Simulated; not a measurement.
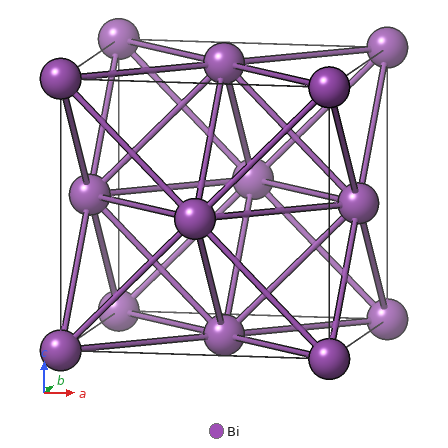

System: Bi, space group Fm-3m (No. 225). The picture shows the conventional cell.

Starting cell:
```cif
data_structure
_symmetry_space_group_name_H-M 'P 1'
_symmetry_Int_Tables_number 1
_cell_length_a 3.6577
_cell_length_b 3.6577
_cell_length_c 3.6577
_cell_angle_alpha 60.000
_cell_angle_beta 60.000
_cell_angle_gamma 60.000
_cell_volume 34.60
loop_
_atom_site_label
_atom_site_type_symbol
_atom_site_fract_x
_atom_site_fract_y
_atom_site_fract_z
_atom_site_occupancy
Bi1 Bi 0.00000 0.00000 0.00000 1
```

One of the inputs:
```
crystal:
  lattice:
    - [0.0, 2.5514514792, 2.5514514792]
    - [2.5514514792, 0.0, 2.5514514792]
    - [2.5514514792, 2.5514514792, 0.0]
  atoms:
    - { symbol: Bi, position: [0.0, 0.0, 0.0] }
hamiltonian:
  xc: blyp
  pseudopotentials:
    kind: paw
    paw:
      Bi: "pseudopotentials/Bi.paw"
basis:
  ecutwfc: 420
  fft_grid_basis: typed
kpoints:
  mp_grid: { grid: [12, 12, 12], shift: [0, 0, 0] }
magnetization:
  spin_polarized: false
scf:
  occupations: { method: fermi_dirac, width: 0.1 }
  lower_state_search: "off"
output:
  stress: true
```

Computed with an electronic-structure code: plane-wave DFT, scalar-relativistic PAW made under PBE with cores redone for the functional, no dispersion; the given relaxed cell is scaled uniformly, energy at zero smearing counts from the unscaled cell, pressure at the given Fermi-Dirac smearing is positive in compression. Level: BLYP, no spin polarisation.

- wave cutoff: 420 eV
- smearing width: 0.1 eV
- k mesh: 12×12×12

V(given) is 34.60 Å³/atom.

Predict the energy change per atom against V/V(given). The V/V(given) takes the values 0.88, 0.92, 0.96, 1.00, 1.04, 1.08, 1.12.

A third-order Birch–Murnaghan fit gives V0 = 34.38 Å³/atom, B0 = 40.5 GPa and B′ = 4.9. The energy change per atom is 71.70 meV at V/V(given) 0.88 and 55.41 meV at 1.12; the lowest computed point is at V/V(given) 1.00 (0.00 meV).

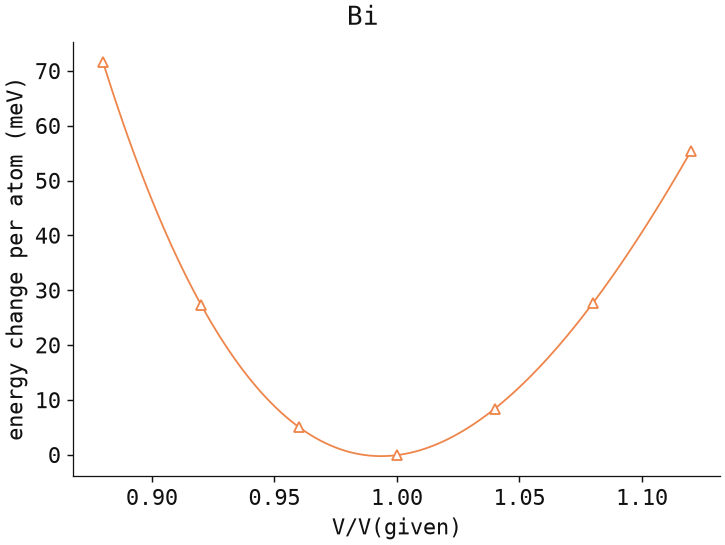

Run times: 7 timed runs behind this (BLYP equation of state) needed 0.77 to 1 s of wall time each (median 0.96 s), on 2 threads of Arm Neoverse V2. The hosts were shared, and the program was a development build.
